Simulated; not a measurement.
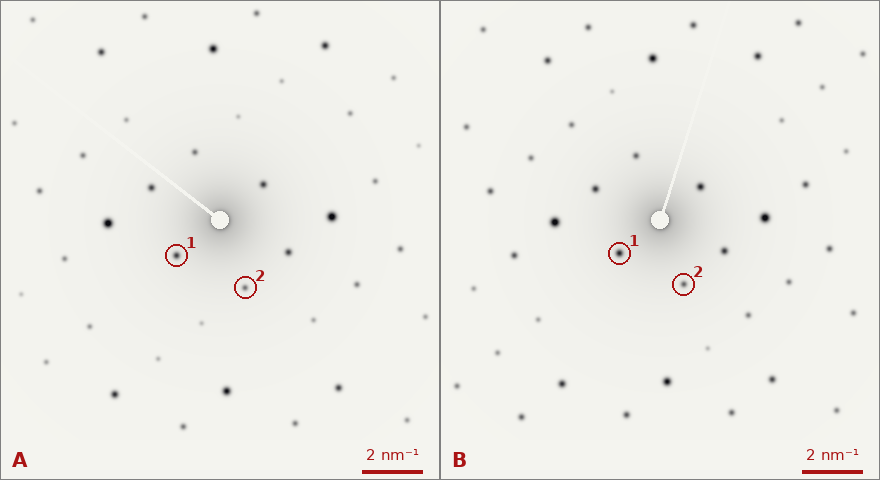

Kinematic electron diffraction patterns (200 kV, B = 0.5 Å², same scale) along [1-10] of the run's own cell, for the start and the end of one relaxation of NbCl5 with the program, DFT, PAW plane waves, pbesol. k mesh 4×3×4. The start is a generated model structure, and the relaxation ends in the nearest stationary point of its symmetry, not necessarily the ground state. Spot 1 is 0 0 -1 and spot 2 is 1 1 -1 in both.

Start structure:

```yaml
crystal:
  lattice:
    - [6.52398, 0.00000, 0.00000]
    - [-2.89840, 8.38426, 0.00000]
    - [-2.64458, -1.01719, 5.28460]
  atoms:
    - { symbol: Cl, position: [0.38835, 0.14923, 0.87292] }
    - { symbol: Cl, position: [0.61165, 0.85077, 0.12708] }
    - { symbol: Cl, position: [0.18661, 0.44153, 0.92188] }
    - { symbol: Cl, position: [0.81339, 0.55847, 0.07812] }
    - { symbol: Cl, position: [0.00512, 0.25115, 0.31540] }
    - { symbol: Cl, position: [0.99488, 0.74885, 0.68460] }
    - { symbol: Nb, position: [0.22431, 0.22421, 0.10658] }
    - { symbol: Nb, position: [0.77569, 0.77579, 0.89342] }
    - { symbol: Cl, position: [0.18927, 0.95452, 0.24832] }
    - { symbol: Cl, position: [0.81073, 0.04548, 0.75168] }
    - { symbol: Cl, position: [0.59212, 0.33643, 0.46177] }
    - { symbol: Cl, position: [0.40788, 0.66357, 0.53823] }
```

Which pattern belongs to the start structure, and which to the relaxed one?

A is the start: its cell gives d(1) = 5.285 Å, d(2) = 4.101 Å and an angle of 71.0°. B is the relaxed structure, with d(1) = 5.653 Å (+7.0 %), d(2) = 4.327 Å (+5.5 %) and 71.1°.

Name reflections whose intensity changes strongly on relaxation.

1 1 2 goes from 2.8 to 12 % of the strongest spot; 2 2 1 goes from 5.1 to 9.8 % of the strongest spot.

What did the relaxation do to the structure and the energy?

The volume changed by +19.1 % to 28.69 Å³ an atom; with the mean shift removed, the atoms moved by up to 0.22 Å relative to the cell; the space group stayed P-1 (No. 2); the free energy fell by 17 meV an atom. Relaxed cell: a = 6.922 Å, b = 9.321 Å, c = 6.392 Å, α = 90.75°, β = 115.85°, γ = 109.27°.

The run behind this (12 atoms in its input) took 3.6 min of wall time on 2 threads (processor not recorded). The command was `dft run input.yaml --threads 2 --pin off --max-ram 3584MiB --backend cpu --events-out ev --progress --plain --runs-dir out`. The program was a development build.
